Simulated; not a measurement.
HfZr$_{2}$Te$_{6}$

The calculation's input:

```
crystal:
  lattice:
    - [6.8944168, 0.0, 0.0]
    - [-3.4472084, 5.9707401, 0.0]
    - [0.0, 0.0, 7.1133821]
  atoms:
    - { symbol: Zr, position: [0.3333333, 0.6666667, 0.0] }
    - { symbol: Zr, position: [0.6666667, 0.3333333, 0.0] }
    - { symbol: Hf, position: [0.0, 0.0, 0.0] }
    - { symbol: Te, position: [0.668741, 0.0, 0.748954] }
    - { symbol: Te, position: [0.331259, 0.331259, 0.748954] }
    - { symbol: Te, position: [0.0, 0.668741, 0.748954] }
    - { symbol: Te, position: [0.331259, 0.0, 0.251046] }
    - { symbol: Te, position: [0.0, 0.331259, 0.251046] }
    - { symbol: Te, position: [0.668741, 0.668741, 0.251046] }
basis:
  ecutwfc: 420
kpoints:
  mp_grid: { grid: [6, 6, 6] }
hamiltonian:
  xc: pbe
scf:
  occupations: { method: gaussian, width: 0.1 }
output:
  forces: true
  stress: true
  eigenvalues: true
  write_density: true
  write_potential: true
  elf: true
  volumetric_format: npy
relax:
  adjacent_minimum: "off"
  f_tol: 0.01
  max_steps: 80
  cell: { stress_tol: 0.05 }
```

Run with:

```sh
dft run input.yaml --threads 4 --pin off --max-ram 8192MiB --backend cpu --events-out ev --progress --plain --runs-dir out
```

Below, planes, directions and counts refer to the conventional cell (a = 6.89 Å, b = 6.89 Å, c = 7.11 Å, α = 90.00°, β = 90.00°, γ = 120.00°).

Space group P-31m; a structure generated by program, which may or may not match a known phase.

All numbers below come from an electronic-structure code, DFT PBE, scalar-relativistic, plane waves, PAW.

In a PAW calculation such maps are meaningful between the atoms, not at the nuclei.

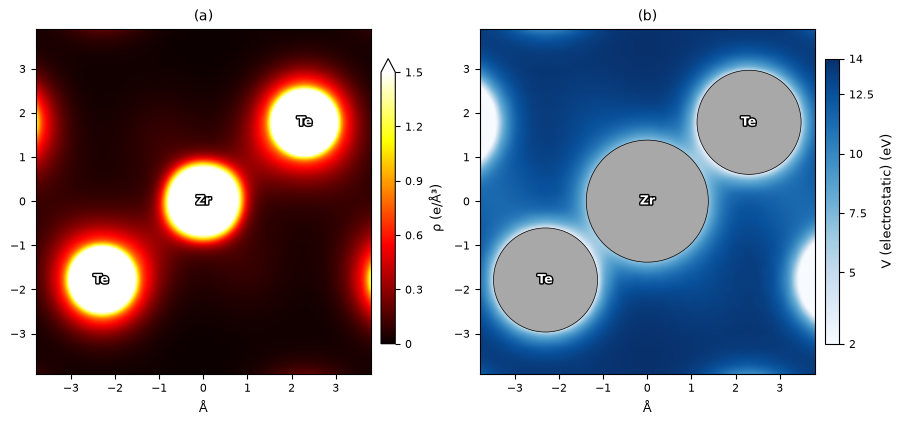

Figure 1. (a) valence charge density (pseudo); (b) electrostatic potential (local pseudopotential plus Hartree) felt by an electron on the (010) plane of the conventional cell. Grey discs cover the atomic cores in the potential map.

### Interpret the plot.

The plane passes through Zr and Te nuclei.
Zr–Te (2.92 Å): ρ at the midpoint is about 0.33 e/Å³.
Between the atoms the lowest density in this plane is 0.008 e/Å³.
Outside the cores the potential energy rises away from the atoms and is highest about 2.8 Å from the nearest atoms; its zero is arbitrary.

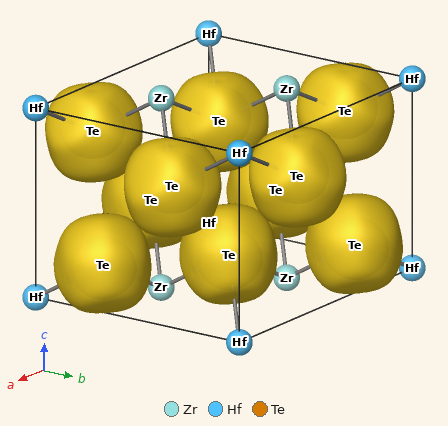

Figure 2. Isosurface of the electron localisation function at 0.55 (yellow), seen at an oblique angle. Only the valence region is drawn (cores and ρ < 0.01 e/Å³ removed). Sticks mark near contacts.

### Where are the electrons localised?

At this value the surface marks out six regions wrapped around Te (the valence shell of each), counted in one cell of 9 atoms. Regions shared between cells count once.


Hf–Te (2.90 Å): the ELF peaks at about 0.70 in the valence shell of Te, 1.3 Å from its nucleus, and is about 0.55 at the midpoint. Zr–Te (2.92 Å): the ELF peaks at about 0.70 in the valence shell of Te, 1.3 Å from its nucleus, and is about 0.55 at the midpoint.

### Does the calculation make it a metal, or give it a gap?

It has no gap at the Fermi level in this calculation.

Run time: the PBE cell relaxation behind this (9 atoms in its input) took 29 s on 4 threads of Arm Neoverse V1, with a peak memory of 1.3 GiB. The host was shared, and the program was a development build.
